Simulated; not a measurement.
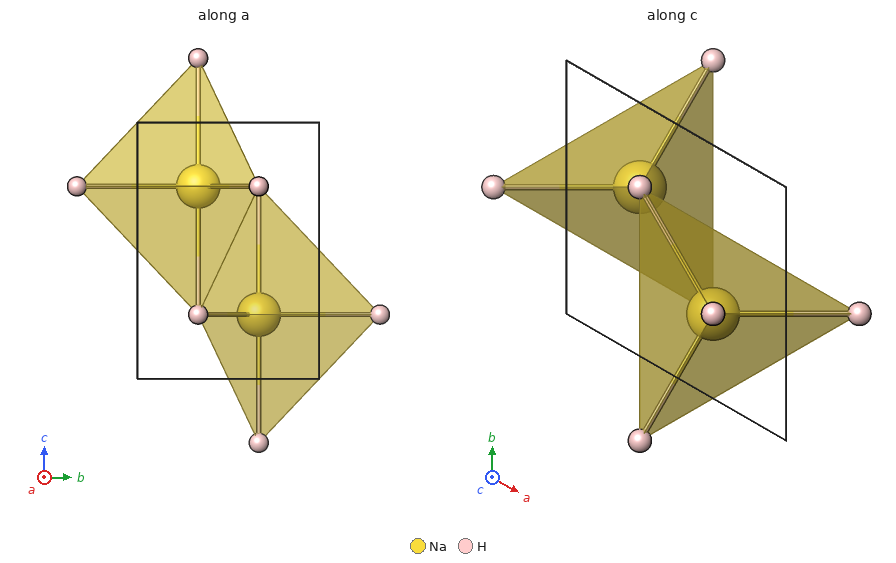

Crystal structure, polyhedral style, seen along the a axis and along the c axis. The wireframe shows the conventional unit cell. Some atoms of the next cells are drawn as well.

NaH, space group P6_3/mmc (No. 194), a = 3.95 Å, b = 3.95 Å, c = 4.83 Å, α = 90.00°, β = 90.00°, γ = 120.00°.

Computational set-up: G0W0 on PBE, plane waves, PAW, plane waves to 420 eV, a 6×6×4 mesh of k-points, no spin polarisation.

Question: What is the electronic character?

Answer: An insulator with a GW gap of 5.29 eV on the k-mesh; by the Kohn–Sham levels that the GW step starts from, with a gap of 3.33 eV, indirect; the smallest direct gap is 4.24 eV.

Starting structure: a structure type filled with these elements by a generator (whether the compound takes this form wasn't checked). Earlier steps of the study may have refined or changed the cell and positions. The program was used for an electronic-structure calculation on it.

The run behind this (4 atoms in its input) needed 34 s of wall time on 2 threads of Arm Neoverse V2, with a peak memory of 0.36 GiB. Command: `dft run input.yaml --threads 2 --pin off --max-ram 3686MiB --backend cpu --events-out ev --progress --plain --runs-dir out`. The host was shared, and the program was a development build.
